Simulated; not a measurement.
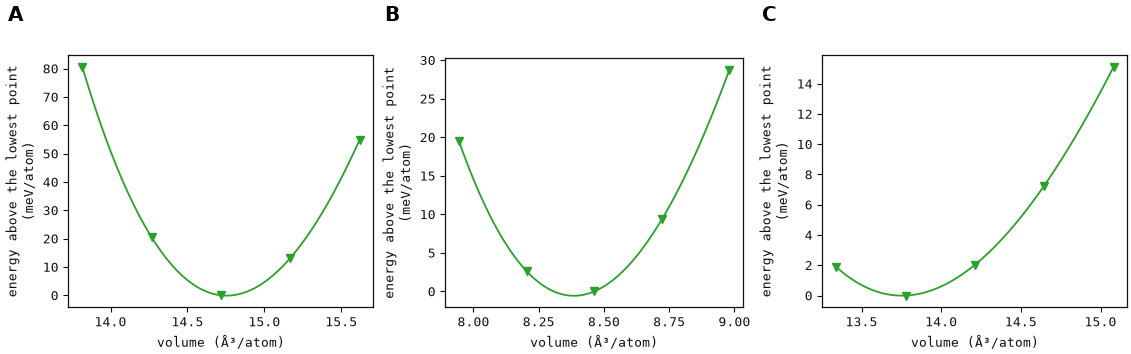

Each panel shows the energy above the lowest point against volume for one of these solids: CoO, Fm-3m (No. 225); F, Fd-3m (No. 227); Re, Fm-3m (No. 225).

Method: equation of state of a cubic crystal from periodic Kohn-Sham density functional theory without spin, third-order Birch-Murnaghan fit to the free energies; pressure of the converged LAPW basis (development build). Level: r2SCAN.

Question: Which panel belongs to which solid?

Answer: A is Re (energy above the lowest point from 0.0 meV/atom to 80.6 meV/atom, V0 14.75 Å³/atom, B0 386 GPa); B is CoO (energy above the lowest point from 0.0 meV/atom to 28.8 meV/atom, V0 8.384 Å³/atom, B0 252 GPa); C is F (energy above the lowest point from 0.0 meV/atom to 15.1 meV/atom, V0 13.75 Å³/atom, B0 46 GPa).

For CoO, limits of the calculation: known magnet treated without spin, far from its ground state; modest k-mesh, values are not fully converged in k.

For F, limits of the calculation: cubic model structure, not the ambient form; no spin polarisation, a magnetic state may lie lower.

For Re, limits of the calculation: cubic model structure, not the ambient form.
